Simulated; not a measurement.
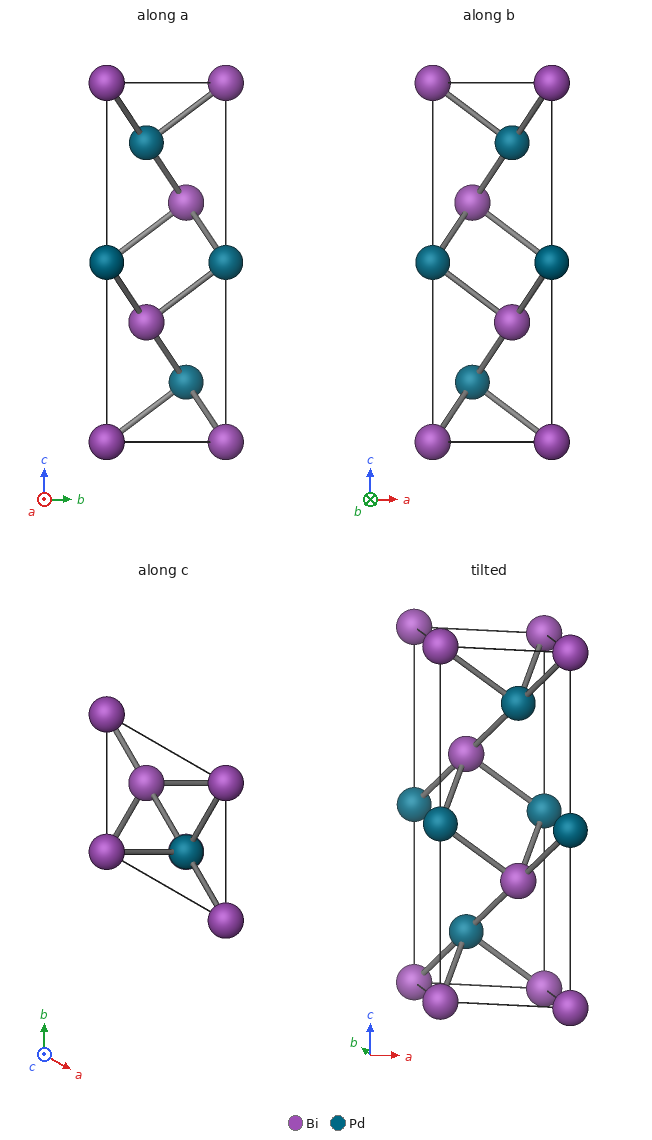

The figure gives a ball-and-stick picture of the atoms, viewed along the a axis, along the b axis, along the c axis and slightly off an axis. The edges of the conventional unit cell are marked.

Lattice parameters: a = 3.8967 Å, b = 3.8967 Å, c = 10.1785 Å, α = 90.000°, β = 90.000°, γ = 120.000°.

Question: Express the structure as a CIF in P1 with every atom of the cell.

Answer:
```cif
data_structure
_symmetry_space_group_name_H-M 'P 1'
_symmetry_Int_Tables_number 1
_cell_length_a 3.8967
_cell_length_b 3.8967
_cell_length_c 10.1785
_cell_angle_alpha 90.000
_cell_angle_beta 90.000
_cell_angle_gamma 120.000
_cell_volume 133.85
loop_
_atom_site_label
_atom_site_type_symbol
_atom_site_fract_x
_atom_site_fract_y
_atom_site_fract_z
_atom_site_occupancy
Bi1 Bi 0.0000 0.0000 0.0000 1
Pd1 Pd 0.6667 0.3333 0.8333 1
Bi2 Bi 0.6667 0.3333 0.3333 1
Pd2 Pd 0.3333 0.6667 0.1667 1
Bi3 Bi 0.3333 0.6667 0.6667 1
Pd3 Pd 0.0000 0.0000 0.5000 1
```

Provenance: a structure type filled with these elements by a generator (whether the compound takes this form wasn't checked). It was relaxed with the program, DFT PBEsol, scalar-relativistic, plane waves, PAW.

Time and hardware: a run of the PBEsol cell relaxation behind this (6 atoms in its input) took 5.2 min (wall time) on one thread of Intel Xeon Platinum 8488C (Sapphire Rapids). Launch command: `dft run input.yaml --threads 1 --pin off --max-ram 2560MiB --backend cpu --events-out ev --progress --plain --runs-dir out`. The host was shared, and the program was a development build.
